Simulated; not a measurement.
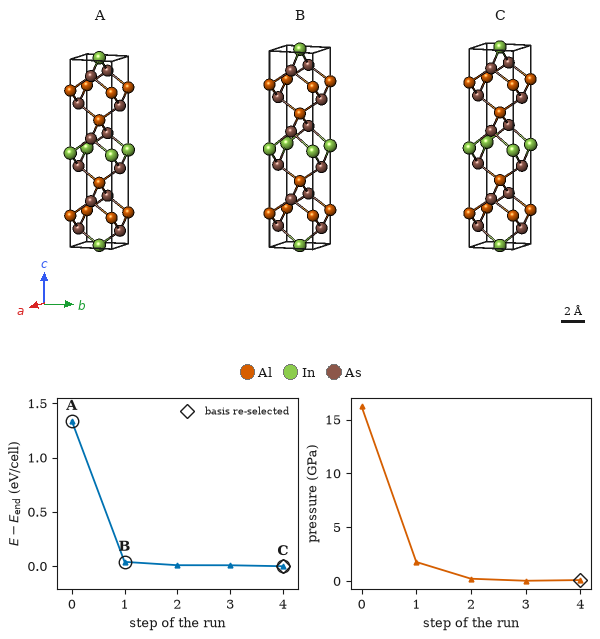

Frames of a relaxation of a crystal of Al2InAs3 (a generated structure, set up in I-4m2) (coarse preliminary run), marked on the history of the run. The picture is a ball-and-stick view of the conventional cell (2 times the calculation's cell), seen slightly off an axis. Lengths and directions refer to the drawn axes.

These are results of DFT PBE, scalar-relativistic, plane waves, PAW, not measurements. Set-up: plane-wave cutoff 420 eV; k-point mesh 6 × 6 × 6; occupations gaussian; smearing width 0.1 eV; no spin polarisation; cell and atoms relaxed; force threshold 0.04 eV/Å; at most 70 steps.

> What happens along the run?

After 3 accepted moves (4 points after the start) the energy has fallen by 1.338 eV per cell of the calculation. The largest force component goes from 2.3 to 0.0083 eV/Å. Pressure: 16.22 GPa at the start and 0.10 GPa at the end. The SCF was repeated once at an unchanged geometry on a basis and grid sized afresh for the cell, which shifted the energy by 8.9 meV per cell of the calculation at most. The largest moves relative to the cell, 0.16 Å, are those of As atoms. By element the largest moves are As 0.16 Å, Al 0.07 Å. In stays in place. The drawn cell changes as follows: a = b 3.926 → 4.151 Å (+5.7 %), c 16.656 → 17.625 Å (+5.8 %); the volume changes by +18.3 %. Some distances before and after: As–In 2.404 → 2.641 Å, Al–As 2.404 → 2.503 Å. Among the angles between lasting bonds that change: In–As–In 109.5° → 103.6°, As–In–As 109.5° → 103.6°, As–Al–As 109.5° → 113.0°. The space group stays I-4m2 (No. 119). Energy changes below include the shifts from bases selected anew. From step 0 to 1: As atoms move most (0.20 Å), volume +15.1 %, energy −1.298 eV per cell of the calculation. From step 1 to 4: As atoms move most (0.03 Å), volume +2.7 %, energy −40.2 meV per cell of the calculation.

| step | E − E(0), meV/atom | largest force component, eV/Å | pressure, GPa | volume, Å³/atom | note |
| --- | --- | --- | --- | --- | --- |
| 0 | 0.00 | 2.3318 | 16.22 | 21.393 |  |
| 1 | -216.32 | 0.2278 | 1.78 | 24.630 |  |
| 2 | -221.43 | 0.0583 | 0.22 | 25.227 |  |
| 3 | -221.53 | 0.0076 | 0.03 | 25.304 |  |
| 4 | -223.01 | 0.0083 | 0.10 | 25.304 | same geometry, new basis |

The PBE cell relaxation behind this (6 atoms in its input) took 29 s of wall time on one thread of AMD EPYC 9R45 (Zen 5), with a peak memory of 0.5 GiB. The command was `dft run input.yaml --threads 1 --pin off --max-ram 2560MiB --backend cpu --events-out ev --progress --plain --runs-dir out`. The host was shared, so the time is rough. The program was a development build.
